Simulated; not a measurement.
Run report: EuCd, geometry relaxation (part 2 of 2)

The same run, continued: EuCd (P4/mmm, 4 atoms in the cell); DFT PBE, scalar-relativistic, plane waves, PAW, spin-polarised; cutoff 420 eV, 10×10×5 k-mesh, Gaussian smearing of 0.05 eV, collinear spins. The structure was built on a prototype by a generator; it need not be a known phase. It belongs to a series of runs on one base structure; here: volume × 1.040.

Geometry of the input (Å; fractional positions):
```
3.9527  0.0000  0.0000
0.0000  3.9945  3.9945
0.0000  0.0000  7.9890
Eu 0.0000  0.0000  0.0000
Cd 0.5000  0.5000  -0.0000
Eu 0.0000  0.0000  0.5000
Cd 0.5000  0.5000  0.5000
```

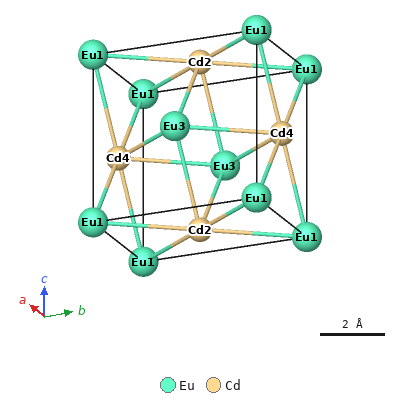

**Figure 1.** The geometry at step 1 of the log (ball-and-stick view of the reduced cell, seen at an oblique angle; atoms are numbered from 1 in the order of the input).

## The program's output, continued
```
relax step   1: F+E_penalty+E_count = -34043.40125630 eV  Δ(F+E_penalty+E_count) = +0.000e0 eV  max|allowed force component| = 9.540e-30 eV/Å  Δτ_max = 0.0000 Å  P = -1.120 GPa  Ω = 126.139 Å³  fix = [volume]  reactions: volume -1.120 GPa  (13 SCF iters, dr2 threshold 1.00e-7 eV, accepted)
Initial density: handed on by an earlier stage of this run
Starting moments: Σ|m| = 15.18 μB on 2 of 4 sites; this step starts from the density that it was given
Initial wavefunctions: pseudopotential atomic-orbital guess (no wavefunctions were taken with the density)
iter 1 solved again at ethr=1.68e-8 eV; its pass at ethr=3.10e-3 eV (dr2=1.25e-5 eV) is discarded
SCF iter   1: F=—  HF=-34043.401248 eV  |F-HF|=—  |Δ(HF+E_count)|=         —  Δρ=4.24e-7 (↑4.24e-7 ↓4.24e-7)  dr2=5.58e-10  dr2_m=9.19e-11  M=0.000 μB ∫|m|=14.463 μB  β_m=0.65  ethr=1.68e-8  ⟨swp⟩=3.5  Hψ=25507  notcnv=0
eigensolver tolerance schedule: the retry pair's looser diagonalisation over-reported the residual by 22294.90 of it (diagonalisation noise at 0.14 of the residual, at the tolerance the schedule requests for it); recorded, not acted on — ethr = c·dr2/N_el stays at c = 1.0e-1
preconditioner: auto → Kerker (q_TF=auto, 2.496 Å⁻¹)  [metal: Δε(μ)=0.006 eV  Ē_g=11.233 eV  σ=0.050 eV  W_gap=0.07  n_scr=38 (ndim 8)  ℏωp=24.3 eV  f_vac=0.000  D(μ)=4.01/eV (n_scr^D=30)]
spin=Collinear: Kerker preconditioning applied to the charge; magnetization (m = ρ↑ − ρ↓) channel mixes plain (no charge-response kernel on spin).
SCF iter   2: F=—  HF=-34043.401256 eV  |F-HF|=—  |Δ(HF+E_count)|=   8.28e-6  Δρ=2.41e-7 (↑2.41e-7 ↓2.41e-7)  dr2=1.01e-10  dr2_m=4.06e-11  M=0.000 μB ∫|m|=14.463 μB  β_m=0.37  ethr=1.00e-12  ⟨swp⟩=4.2  Hψ=10108  notcnv=0
SCF iter   3: F=—  HF=-34043.401256 eV  |F-HF|=—  |Δ(HF+E_count)|=  8.00e-11  Δρ=1.58e-7 (↑1.58e-7 ↓1.58e-7)  dr2=9.22e-11  dr2_m=1.28e-11  M=0.000 μB ∫|m|=14.463 μB  β_m=0.69  ethr=1.00e-12  ⟨swp⟩=2.0  Hψ=4408  notcnv=0
SCF iter   4: F=-34043.401256 eV  HF=-34043.401256 eV  |F-HF|=0.00e0  |Δ(HF+E_count)|=  1.09e-10  Δρ=8.61e-8 (↑8.61e-8 ↓8.61e-8)  dr2=1.97e-11  dr2_m=1.75e-12  M=0.000 μB ∫|m|=14.463 μB  ethr=1.00e-12  ⟨swp⟩=6.9  Hψ=20034  notcnv=0
SCF 2 converged in 4 iterations: F = -34043.401256 eV  dr2 = 1.97e-11
relax step   2: F+E_penalty+E_count = -34043.40125631 eV  Δ(F+E_penalty+E_count) = -4.446e-9 eV  max|allowed force component| = 1.302e-29 eV/Å  Δτ_max = 0.0000 Å  P = -1.120 GPa  Ω = 126.139 Å³  fix = [volume]  reactions: volume -1.120 GPa  stress off target by 8.42e-4 GPa on what of the cell is left free  SCF on the basis re-selected at this cell (its energy is not comparable with the rows above)  (4 SCF iters)
basis re-selected at this cell: Δ(F+E_penalty+E_count) = -4.446e-9 eV, ΔP = -0.000 GPa vs the last step (what re-selecting the basis moved, of the pressure what is left beyond the Pulay correction that the steps carried, after the strain that the cell walked since its last selection, with what the two solves' SCF thresholds leave and, on support functions, any second-order correction that the steps lacked; it is no measure of the basis error at this ecutwfc). This SCF's stress stands 8.42e-4 GPa from its target on what of the cell is left free (relax.cell.stress_tol is 1.00e-1 GPa) and its largest allowed force component is 1.30e-29 eV/Å (relax.f_tol is 1.00e-2 eV/Å): within both
SCF converged after 4 iterations
Magnetization: 0.0000 μB (37.0000 up, 37.0000 down)
Absolute magnetization: 14.4707 μB (∫|ρ↑−ρ↓|, with the PAW one-centre terms)
Spin contamination: 7.1105 ħ² per cell (⟨S²⟩ above its minimum at these occupations)
Per-site moments (μB) at R_I (Å): [(6.903243392401197, 1.4220165140904601), (4.267960838692938e-16, 1.4220165140904601), (-6.903243392401197, 1.4220165140904601), (-3.0179918617033475e-16, 1.4220165140904601)]
Free energy (F): -34043.401256 eV
Harris-Foulkes:  -34043.401256 eV  (|F-HF|=0.00e0)
Internal energy: -34043.396247 eV  (E = F + TS)
E sigma→0 (E₀):  -34043.398752 eV
Entropy (-TS):   -0.005009 eV (-1.252 meV/atom)
Fermi energy:    10.814572 eV
--- Per-component energies (eV) ---
  E_band       = -950.462176
  E_kinetic    = 1711.766780
  E_local      = -10840.724993  (includes V_loc(G=0)·N_el)
  E_nonlocal   = 1006.861137
  E_hartree    = 4769.331585
  E_xc         = -708.768074
  E_vxc        = -849.955321  (∫ρ·V_xc dr)
  E_paw        = -20937.279174  (= ΣΔE_a)
  E_vpaw       = -1517.073225  (= ΣTr[D̂ρ^β])
  E_aug_tail   = 0.000027  (compensation charges beyond the density's cutoff)
  E_ewald      = -9044.583535
  E_smearing   = -0.005009  (= −TS)
  E_closure    = 0.000000  (closes the sum)
  Σ components = -34043.401256   (vs F -34043.401256, Δ=0.00e0)
--- Forces (eV/Å), atoms counted from 1 ---
  atom   1  Eu     0.00000000     0.00000000     0.00000000
  atom   2  Cd     0.00000000    -0.00000000     0.00000000
  atom   3  Eu     0.00000000     0.00000000    -0.00000000
  atom   4  Cd    -0.00000000     0.00000000    -0.00000000
  max |Σ_I F_I| component: 4.89e-29 eV/Å
--- Stress (GPa, compression-positive) ---
       -1.120895       0.000000      -0.000000
        0.000000      -1.119631       0.000000
       -0.000000       0.000000      -1.119631
  P = ⅓ Tr σ = -1.1201 GPa (-11.201 kbar)
--- Band table (eV; the first three rows and the last of 144) ---
  k-point 0 ↑: bands = ["-91.7305", "-91.7305", "-52.7737", "-52.7737", "-52.7718", "-52.7718", "-52.7686", "-52.7686", "-30.5804", "-27.4767", "-9.3606", "-9.3606", "-9.2495", "-7.0362", "-7.0362", "-6.8729", "2.2738", "2.2934", "2.2983", "2.3743", "2.3819", "2.3819", "2.4474", "2.4507", "2.4507", "2.5834", "4.9692", "7.6210", "10.4081", "10.4081", "10.5172", "10.5172", "10.5202", "10.5442", "10.5643", "11.0953", "11.0953", "11.2735", "11.7095", "12.1363", "14.1424", "14.1424", "14.5574", "14.5574", "14.7148", "15.0754", "15.1652", "15.1652", "15.2251", "15.4517", "15.8087", "15.8087", "15.8663", "15.8663"]
  k-point 1 ↑: bands = ["-91.7305", "-91.7305", "-52.7737", "-52.7737", "-52.7718", "-52.7718", "-52.7686", "-52.7686", "-30.5803", "-27.4767", "-9.3625", "-9.3596", "-9.2498", "-7.0435", "-7.0383", "-6.8736", "2.2922", "2.3152", "2.3210", "2.3705", "2.3884", "2.3967", "2.4406", "2.4445", "2.4529", "2.5555", "5.2140", "7.4908", "10.1536", "10.4277", "10.4969", "10.5231", "10.5236", "10.5488", "10.5641", "10.6004", "11.1344", "11.6291", "11.6360", "12.5332", "13.6331", "13.7388", "14.1910", "14.4517", "14.5977", "15.0325", "15.1615", "15.1646", "15.2367", "15.2906", "15.4175", "15.7427", "15.8527", "16.1507"]
  k-point 2 ↑: bands = ["-91.7305", "-91.7305", "-52.7737", "-52.7737", "-52.7718", "-52.7718", "-52.7686", "-52.7686", "-30.5803", "-27.4767", "-9.3656", "-9.3579", "-9.2503", "-7.0552", "-7.0415", "-6.8747", "2.3267", "2.3552", "2.3625", "2.3932", "2.4044", "2.4128", "2.4262", "2.4287", "2.4510", "2.4827", "5.8978", "6.8305", "10.1653", "10.4534", "10.4777", "10.5252", "10.5342", "10.5379", "10.5617", "10.5638", "11.2549", "11.3592", "11.4473", "12.3836", "13.2113", "13.3040", "14.0679", "14.2825", "14.6321", "14.8974", "15.1729", "15.2262", "15.2756", "15.2852", "15.3448", "15.5057", "15.9981", "16.2684"]
  k-point 71 ↓: bands = ["-91.7305", "-91.7305", "-52.7739", "-52.7734", "-52.7724", "-52.7724", "-52.7688", "-52.7683", "-30.5711", "-27.4648", "-9.4628", "-9.3420", "-9.3420", "-7.1385", "-7.0080", "-7.0080", "2.2707", "2.2903", "2.3679", "2.3719", "2.3719", "2.3818", "2.3904", "2.3904", "2.5881", "2.5881", "7.6763", "7.6763", "10.4127", "10.4534", "10.4534", "10.4732", "10.4822", "10.5585", "10.5585", "10.7484", "11.1080", "11.1080", "11.4943", "11.6120", "11.6508", "13.8084", "14.1749", "14.1749", "14.7340", "14.8833", "15.0885", "15.1779", "15.1779", "15.2361", "15.3146", "15.3146", "16.4481", "16.9172"]
--- Relaxed structure (1 steps of the walk, 1 accepted, 1 SCFs on fresh bases) ---
  F+E_penalty+E_count = -34043.40125631 eV   max|allowed force component| = 1.302e-29 eV/Å   (the final SCF, on the basis selected at the relaxed cell)
  cell:  # Å, volume = 126.1387 Å³
    - [3.9526978309, 0.0, 0.0]
    - [0.0, 3.994498777, 3.9944987769]
    - [0.0, 1.0e-10, 7.9889975539]
  atoms:
    - { symbol: Eu, position: [0.0, 0.0, 0.0] }
    - { symbol: Cd, position: [0.5, 0.49999999999999994, 0.0] }
    - { symbol: Eu, position: [0.0, 0.0, 0.5] }
    - { symbol: Cd, position: [0.5, 0.49999999999999994, 0.5] }
--- Löwdin populations: 4 sites ---
  site symbol       q [e]    m [muB]
     0     Eu     17.6836     7.2398
     1     Cd     19.0351    -0.0000
     2     Eu     17.6836    -7.2398
     3     Cd     19.0351    -0.0000
  spilling = 0.007605 (of n_electrons = 74.000000)
```

## Trajectory as extended XYZ (Å, eV, eV/Å), 2 frames, from step=1 to step=2
```
4
Lattice="3.9527 0.0000 0.0000 0.0000 3.9945 3.9945 0.0000 0.0000 7.9890" Properties=species:S:1:pos:R:3:forces:R:3 step=1 energy=-34043.40126 pressure_GPa=-1.12
Eu    0.0000    0.0000    0.0000    0.0000   0.0000   0.0000
Cd    1.9763    1.9972    1.9972    0.0000   0.0000   0.0000
Eu    0.0000    0.0000    3.9945    0.0000   0.0000   0.0000
Cd    1.9763    1.9972    5.9917    0.0000   0.0000   0.0000
4
Lattice="3.9527 0.0000 0.0000 0.0000 3.9945 3.9945 0.0000 0.0000 7.9890" Properties=species:S:1:pos:R:3:forces:R:3 step=2 energy=-34043.40126 pressure_GPa=-1.12
Eu    0.0000    0.0000    0.0000    0.0000   0.0000   0.0000
Cd    1.9763    1.9972    1.9972    0.0000   0.0000   0.0000
Eu    0.0000    0.0000    3.9945    0.0000   0.0000   0.0000
Cd    1.9763    1.9972    5.9917    0.0000   0.0000   0.0000
```

## Summary

```tsv
quantity	value
outcome	converged
space group (tolerance 0.01 Å)	P4/mmm (123)
electrons treated	74
free energy	−34043.4013 eV
Fermi energy	10.815 eV
gap on the k-point mesh	none (metallic)
net moment of the cell	0.00 μB
integrated absolute moment	14.47 μB
pressure	−1.12 GPa
final volume	126.14 Å³
largest force (length of the vector) at the end	under 0.001 eV/Å
final cell	a = 3.953 Å, b = 5.649 Å, c = 7.989 Å, α = 45.00°, β = 90.00°, γ = 90.00°
hardware	2 threads of Arm Neoverse V2, 24 GiB of memory available, shared host
wall time	51 s (CPU time 1.7 min)
peak memory	0.87 GiB
```
